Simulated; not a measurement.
## Run report: KI, band-structure calculation

The run: band-structure calculation of KI (2 atoms in the cell). Method and program: DFT, r2SCAN, plane waves, PAW, no spin polarisation.

The structure was built on a prototype by a generator. The geometry comes from this level: r2SCAN (a point of a series of strains). It belongs to a series of runs on one base structure; here: epitaxial_xy strain -1.5%. Figures and captions count atoms from 1; the log counts them from 0 in places.

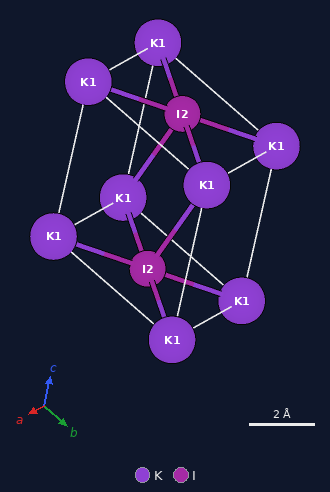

Fig. 1: The input geometry (ball-and-stick view of the reduced cell, seen slightly off an axis; atoms are numbered from 1 in the order of the input). An atom can appear more than once, as a periodic image. Near neighbours in the periodic cell (some may lie outside the picture): K has 6 I at 3.49 to 3.56 Å; I has 6 K at 3.49 to 3.56 Å.

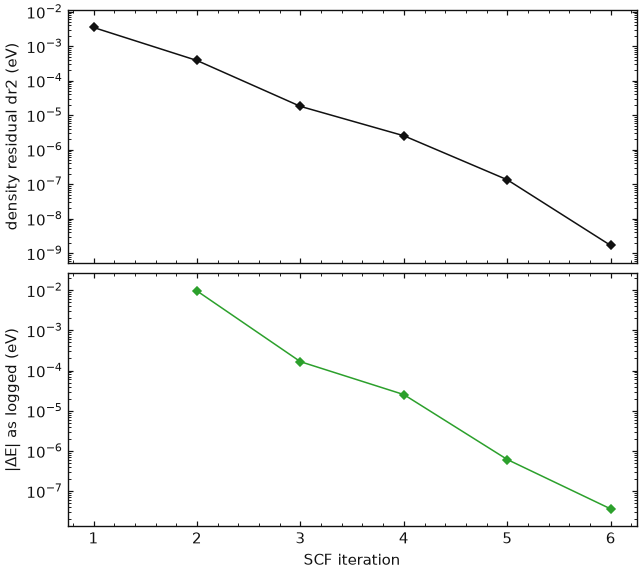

Fig. 2: Convergence of the self-consistent field: density residual dr2 and size of the energy change against the SCF iteration. The residual falls at every step.

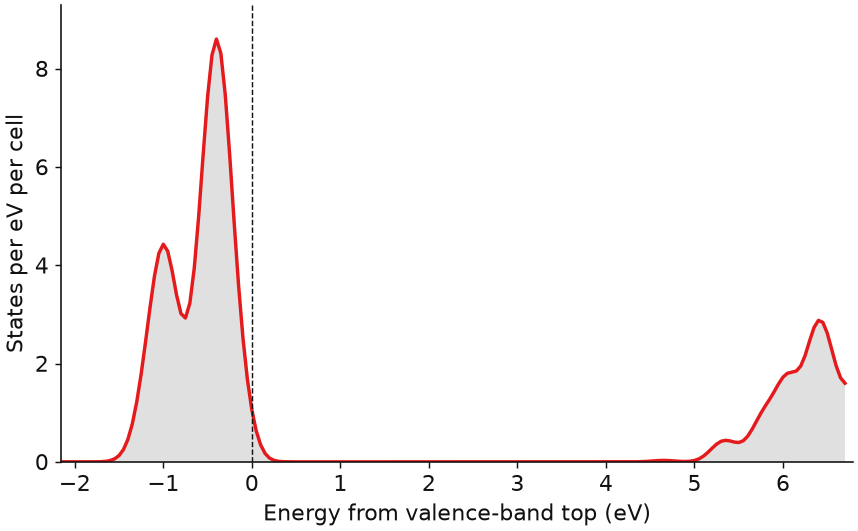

Fig. 3: Density of states (the curve is built from the levels of the k mesh with Gaussians 0.3 eV wide, which also blur the band edges), with energies from the valence-band top. There is a gap of 4.65 eV on the k-point mesh. Small ripples come from the finite k-point mesh.

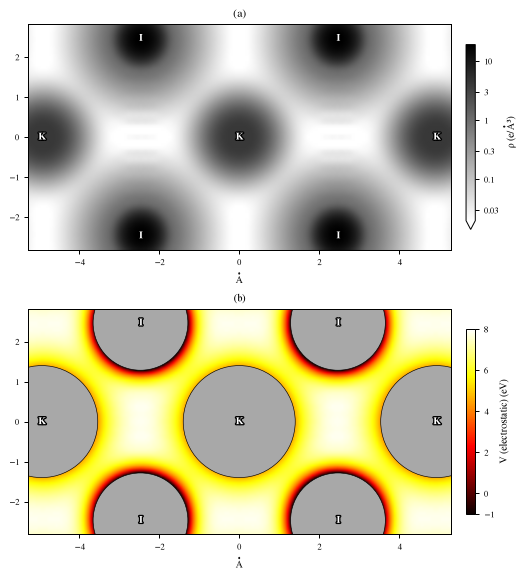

Fig. 4: (a) valence charge density (pseudo); (b) electrostatic potential energy of an electron on the (001) plane of the conventional cell. Grey discs, where drawn, cover atomic cores. The section cuts through K and I sites. K–I (3.49 Å): the density is about 0.09 e/Å³ at the midpoint, with its minimum of 0.07 e/Å³ about 1.5 Å from K. Away from the nuclei the density in this plane falls to 0.01 e/Å³ at its lowest. Outside the cores the potential energy rises away from the atoms and is highest about 2.1 Å from the nearest atoms; outside the discs it spans about 8 eV, and its zero is arbitrary. The fields are those of the smooth PAW valence density.

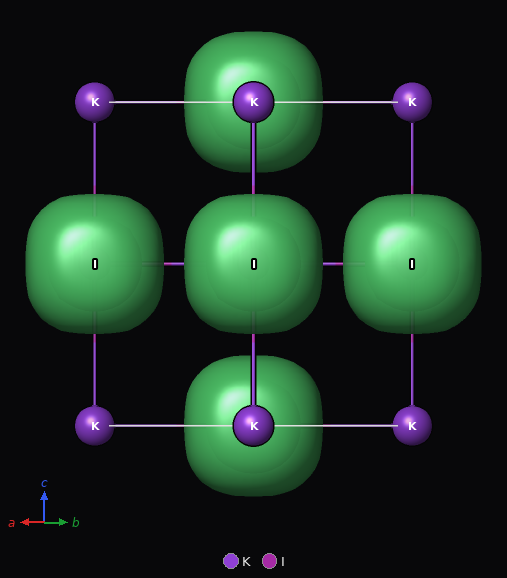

Fig. 5: Isosurface of the electron localisation function at 0.7 (green), seen along [110]. Only the valence region is drawn (cores and ρ < 0.01 e/Å³ removed). Sticks mark near contacts. The outline is the cell set on symmetry axes.

The input that produced these results follows, with the program's output.

**The input**
```yaml
crystal:
  lattice:
    - [0.0, 3.4911199532, 3.5584596515]
    - [3.4911199532, 0.0, 3.5584596515]
    - [3.4911199532, 3.4911199532, 0.0]
  atoms:
    - { symbol: K, position: [0.0, 0.0, 0.0] }
    - { symbol: I, position: [0.5, 0.5, 0.5] }
kpoints:
  mp_grid: { grid: [6, 6, 6] }
  band_path:
    path:
      - [0.0, 0.0, 0.0]
      - [0.5, 0.0, 0.5]
      - [0.625, 0.25, 0.625]
      - [0.375, 0.375, 0.75]
      - [0.5, 0.5, 0.5]
      - [0.5, 0.25, 0.75]
    npoints: 1
hamiltonian:
  xc: r2scan
scf:
  occupations: { method: fixed }
  n_extra_bands: 4
output:
  forces: true
  stress: true
  eigenvalues: true
  write_density: true
  write_potential: true
  elf: true
  volumetric_format: npy
```

Command:
```bash
dft run input.yaml --threads 4 --pin off --max-ram 4608MiB --backend cpu --events-out ev --progress --plain --runs-dir out
```

**The program's output**
```
scf.n_extra_bands = 4 over 13 filled bands (N_el = 26.0): the run solves 17 bands
Engine: dft, x86_64-unknown-linux-gnu
Pseudopotentials: kind: paw
Pseudopotential: K, paw, valence charge 9, recommended cutoff 500 eV (meta_gga), K.paw
Pseudopotential: I, paw, valence charge 17, recommended cutoff 500 eV (meta_gga), I.paw
Functional definition: r2SCAN
  parameter k0 = 0.174
  parameter k1 = 0.065
  parameter a1 = 4.9479
  exchange = r2scan_x(k0 = k0, k1 = k1, a1 = a1)
  correlation = r2scan_c
Crystal: 2 atoms, lattice volume = 86.740 Å³
Basis set: ecut = 500 eV, 2173 PW (Γ), exchange–correlation on 160×160×160 points (64 copies of the dense FFT grid, shifted against one another)
Bands: 17, of which v1, the nominal top of the filled ones, is band 13 counted from 1 (12 counted from 0)
Symmetry: 16 space group operations
Space group: I4/mmm (ITA 139), of the structure as read, at distance tolerance 4.4e-5 Å
k-points: 30 of 216
Non-local potential: K, projectors of the file, l = 0: 3, l = 1: 2, l = 2: 2
Non-local potential: I, projectors of the file, l = 0: 2, l = 1: 2, l = 2: 2, l = 3: 2
PAW form: soft (Blöchl's): semilocal exchange-correlation on the pseudo side does not see the compensation charge
PAW frozen core: K, regenerated for the run's functional (the file was generated under x = pbe(κ = 0.804, μ = 0.2195149727645171), c = pbe(β = 0.06672455060314922))
PAW frozen core: I, regenerated for the run's functional (the file was generated under x = pbe(κ = 0.804, μ = 0.2195149727645171), c = pbe(β = 0.06672455060314922))
PAW one-centre angular grid: K, 302 points (default); XC on 160 Gauss nodes
PAW one-centre angular grid: I, 590 points (default); XC on 160 Gauss nodes
Initial density: superposition of atomic densities (neutral atoms: chi_scale 0, normalization atom), corrected by the library's trained network
Initial wavefunctions: pseudopotential atomic-orbital guess
Functional: x = r2scan, c = r2scan; τ floored in thin density (d = 2e-4 eV/Å³)
SCF iter   1: F=—  HF=-9073.906937 eV  |F-HF|=—  |Δ(HF+E_count)|=         —  Δρ=2.51e-3  dr2=3.49e-3  dr2_τ=6.86e-4  ethr=1.77e-3  ⟨swp⟩=5.2  Hψ=2491  notcnv=0  defer=56
preconditioner: auto → none  [insulator: Δε(μ)=4.672 eV  Ē_g=14.583 eV  n_scr=14 (ndim 8)  ℏωp=14.9 eV  f_vac=0.131  ε∞_Penn≈2.0]
SCF iter   2: F=—  HF=-9073.916494 eV  |F-HF|=—  |Δ(HF+E_count)|=   9.56e-3  Δρ=9.90e-4  dr2=3.85e-4  dr2_τ=3.53e-5  ethr=1.34e-5  ⟨swp⟩=3.9  Hψ=1190  notcnv=0  defer=60
SCF iter   3: F=—  HF=-9073.916659 eV  |F-HF|=—  |Δ(HF+E_count)|=   1.66e-4  Δρ=2.45e-4  dr2=1.80e-5  dr2_τ=3.07e-6  ethr=1.48e-6  ⟨swp⟩=2.0  Hψ=960  notcnv=0  defer=60
SCF iter   4: F=—  HF=-9073.916685 eV  |F-HF|=—  |Δ(HF+E_count)|=   2.52e-5  Δρ=4.72e-5  dr2=2.53e-6  dr2_τ=7.09e-8  ethr=6.92e-8  ⟨swp⟩=2.1  Hψ=759  notcnv=0  defer=59
SCF iter   5: F=—  HF=-9073.916684 eV  |F-HF|=—  |Δ(HF+E_count)|=   6.11e-7  Δρ=1.00e-5  dr2=1.34e-7  dr2_τ=2.79e-8  ethr=9.75e-9  ⟨swp⟩=2.0  Hψ=900  notcnv=0  defer=58
SCF iter   6: F=-9073.916684 eV  HF=-9073.916684 eV  |F-HF|=1.55e-9  |Δ(HF+E_count)|=   3.60e-8  Δρ=2.22e-6  dr2=1.67e-9  dr2_τ=4.21e-10  ethr=3.85e-10  ⟨swp⟩=12.8  Hψ=4251  notcnv=0
SCF 1 converged in 6 iterations: F = -9073.916684 eV  dr2 = 1.67e-9
  greatest PAW one-centre occupation: 0.999 electrons in one spin orbital (limit 2), on the I atom at site 1 (counted from 0), in its partial waves of l = 2
NSCF: frozen V_eff on 6 k-points
SCF converged after 6 iterations
Free energy (F): -9073.916684 eV
Harris-Foulkes:  -9073.916684 eV  (|F-HF|=1.55e-9)
Internal energy: -9073.916684 eV  (E = F + TS)
E sigma→0 (E₀):  -9073.916684 eV
Fermi energy:    2.059027 eV
--- Per-component energies (eV) ---
  E_band       = -540.292977
  E_kinetic    = 442.933003
  E_local      = -2809.677651  (includes V_loc(G=0)·N_el)
  E_nonlocal   = -77.350688
  E_hartree    = 1332.590746
  E_xc         = -255.153139
  E_vxc        = -326.457445  (∫ρ·V_xc dr)
  E_paw        = -5627.532871  (= ΣΔE_a)
  E_vpaw       = -454.393605  (= ΣTr[D̂ρ^β])
  E_aug_tail   = -0.000032  (compensation charges beyond the density's cutoff)
  E_vtau       = 19.473063  (kinetic-family band-sum trace: ∫τ·v_τ [+ j·A + Jᵃ·Aᵃ] dr)
  E_ewald      = -2079.602921
  E_core_change = -0.123132  (= ΣΔE_core)
  E_smearing   = -0.000000  (= −TS)
  E_closure    = 0.000000  (closes the sum)
  Σ components = -9073.916684   (vs F -9073.916684, Δ=0.00e0)
--- Forces (eV/Å), atoms counted from 1 ---
  atom   1  K     -0.00000000     0.00000000     0.00000000
  atom   2  I      0.00000000     0.00000000    -0.00000000
  max |Σ_I F_I| component: 4.42e-29 eV/Å
--- Stress (GPa, compression-positive) ---
        0.577031       0.000000       0.000000
        0.000000       0.577031       0.000000
        0.000000       0.000000       0.002205
  P = ⅓ Tr σ = 0.3854 GPa (3.854 kbar)
--- Band table (eV; the first three rows and the last of 30) ---
  k-point 0: bands = ["-41.5462", "-41.5459", "-41.5423", "-41.5423", "-41.5417", "-27.4980", "-10.2165", "-10.2156", "-10.2156", "-8.7764", "2.0515", "2.0590", "2.0590", "6.7092", "9.0327", "9.1492", "9.1492"]
  k-point 1: bands = ["-41.5462", "-41.5459", "-41.5423", "-41.5422", "-41.5417", "-27.4975", "-10.2648", "-10.2170", "-10.2157", "-8.6910", "1.6368", "1.9591", "1.9656", "7.3290", "9.0073", "9.3875", "9.4564"]
  k-point 2: bands = ["-41.5462", "-41.5459", "-41.5422", "-41.5422", "-41.5417", "-27.4964", "-10.3504", "-10.2186", "-10.2160", "-8.5299", "0.9767", "1.7831", "1.7916", "7.9847", "9.7286", "10.1370", "10.2169"]
  k-point 29: bands = ["-41.5462", "-41.5459", "-41.5422", "-41.5422", "-41.5418", "-27.4952", "-10.2642", "-10.2341", "-10.2341", "-8.6195", "1.0001", "1.6957", "1.6957", "7.4242", "8.6004", "10.8909", "11.5381"]
```

**File rho_z.tsv**
```
# z_ang	rho[e/angstrom^3]
# format = dft-planar-average/11
# lattice	0.000000000	3.491119953	3.558459652
# lattice	3.491119953	0.000000000	3.558459652
# lattice	3.491119953	3.491119953	0.000000000
# sites	2
# site	19	0.000000000	0.000000000	0.000000000
# site	53	3.491119953	3.491119953	3.558459652
0.000000	3.389088e-1
0.123430	3.333280e-1
0.246859	3.162743e-1
0.370289	2.877708e-1
0.493719	2.501436e-1
0.617149	2.087289e-1
0.740578	1.701574e-1
0.864008	1.399668e-1
0.987438	1.211996e-1
1.110868	1.141813e-1
1.234297	1.177344e-1
1.357727	1.300334e-1
1.481157	1.489022e-1
1.604586	1.766816e-1
1.728016	2.252685e-1
1.851446	3.077555e-1
1.974876	4.227793e-1
2.098305	5.515178e-1
2.221735	6.676437e-1
2.345165	7.474847e-1
2.468595	7.757825e-1
2.592024	7.474847e-1
2.715454	6.676437e-1
2.838884	5.515178e-1
2.962314	4.227793e-1
3.085743	3.077555e-1
3.209173	2.252685e-1
3.332603	1.766816e-1
3.456032	1.489022e-1
3.579462	1.300334e-1
3.702892	1.177344e-1
3.826322	1.141813e-1
3.949751	1.211996e-1
4.073181	1.399668e-1
4.196611	1.701574e-1
4.320041	2.087289e-1
4.443470	2.501436e-1
4.566900	2.877708e-1
4.690330	3.162743e-1
4.813759	3.333280e-1
```

**File v_z.tsv**
```
# z_ang	v_es[eV]	v_tot[eV]
# format = dft-planar-average/11
# xc	r2scan
# density_cutoff_ev	2000
# datasets	K=:simpson_from_first_knot:soft:shift=0	I=:simpson_from_first_knot:soft:shift=0
# lattice	0.000000000	3.491119953	3.558459652
# lattice	3.491119953	0.000000000	3.558459652
# lattice	3.491119953	3.491119953	0.000000000
# sites	2
# site	19	0.000000000	0.000000000	0.000000000
# site	53	3.491119953	3.491119953	3.558459652
0.000000	1.764680e0	-5.636906e0
0.123430	1.845997e0	-5.590983e0
0.246859	2.086701e0	-5.393617e0
0.370289	2.475607e0	-4.984857e0
0.493719	2.989732e0	-4.391653e0
0.617149	3.587920e0	-3.681208e0
0.740578	4.206465e0	-2.958789e0
0.864008	4.762750e0	-2.320657e0
0.987438	5.168602e0	-1.839471e0
1.110868	5.341575e0	-1.636818e0
1.234297	5.247391e0	-1.779284e0
1.357727	4.948388e0	-2.190629e0
1.481157	4.567105e0	-2.781627e0
1.604586	4.219500e0	-3.452455e0
1.728016	3.984686e0	-4.034766e0
1.851446	3.895358e0	-4.408558e0
1.974876	3.943090e0	-4.570563e0
2.098305	4.087579e0	-4.583592e0
2.221735	4.266754e0	-4.523822e0
2.345165	4.411505e0	-4.452082e0
2.468595	4.466784e0	-4.419424e0
2.592024	4.411505e0	-4.452082e0
2.715454	4.266754e0	-4.523822e0
2.838884	4.087579e0	-4.583592e0
2.962314	3.943090e0	-4.570563e0
3.085743	3.895358e0	-4.408558e0
3.209173	3.984686e0	-4.034766e0
3.332603	4.219500e0	-3.452455e0
3.456032	4.567105e0	-2.781627e0
3.579462	4.948388e0	-2.190629e0
3.702892	5.247391e0	-1.779284e0
3.826322	5.341575e0	-1.636818e0
3.949751	5.168602e0	-1.839471e0
4.073181	4.762750e0	-2.320657e0
4.196611	4.206465e0	-2.958789e0
4.320041	3.587920e0	-3.681208e0
4.443470	2.989732e0	-4.391653e0
4.566900	2.475607e0	-4.984857e0
4.690330	2.086701e0	-5.393617e0
4.813759	1.845997e0	-5.590983e0
```

**Summary**

- outcome: converged
- space group (tolerance 0.01 Å): I4/mmm (139)
- electrons treated: 26
- free energy: −9073.9167 eV
- Fermi energy: 2.059 eV
- gap on the k-point mesh: 4.65 eV
- pressure: 0.39 GPa
- largest force (length of the vector): under 0.001 eV/Å
- hardware: 4 threads of AMD EPYC (Zen 3), 189 GiB of memory available, shared host
- wall time: 4.8 s (CPU time 15 s)
- peak memory: 0.68 GiB

**Notes**

Spin-orbit coupling is left out, which matters for I.
